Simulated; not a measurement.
System: MgS.

How it was computed, with an electronic-structure code: relaxed lattice of one prototype by several density functionals, zero stress, symmetry kept, spin-unpolarised plane waves.

```tsv
setting	value
prototype	h-MgO (five-fold)
atoms in cell	4
periodic directions	3
```

What does the calculation give for the volume per atom by functional? The cases: PBEsol; HSE06; PBE; LDA; r2SCAN.

The least value, 20.322 Å³, is that of LDA, and the largest, 21.486 Å³, that of PBE.

```csv
functional,volume per atom (Å³),lattice constant a (Å),lattice constant c (Å)
PBEsol,20.953,4.291,5.256
HSE06,21.095,4.294,5.284
PBE,21.486,4.319,5.320
LDA,20.322,4.249,5.200
r2SCAN,21.113,4.296,5.285
```

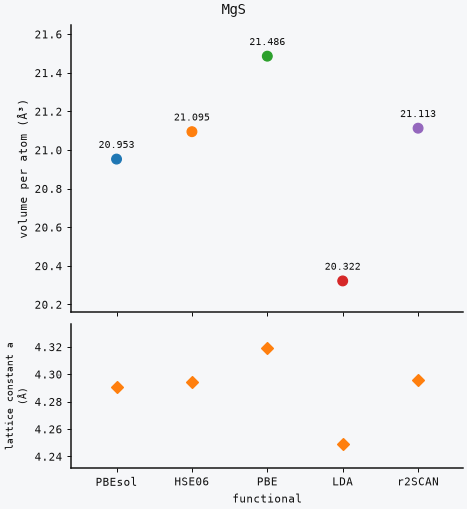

Timing: 5 timed runs behind this (inputs of 4 atoms) took 12 s to 3.6 min of wall time each (median 18 s), on 2 threads of Intel Xeon at 2.5 GHz (Skylake/Cascade Lake). The hosts were shared, so the times are rough. The program was a development build.
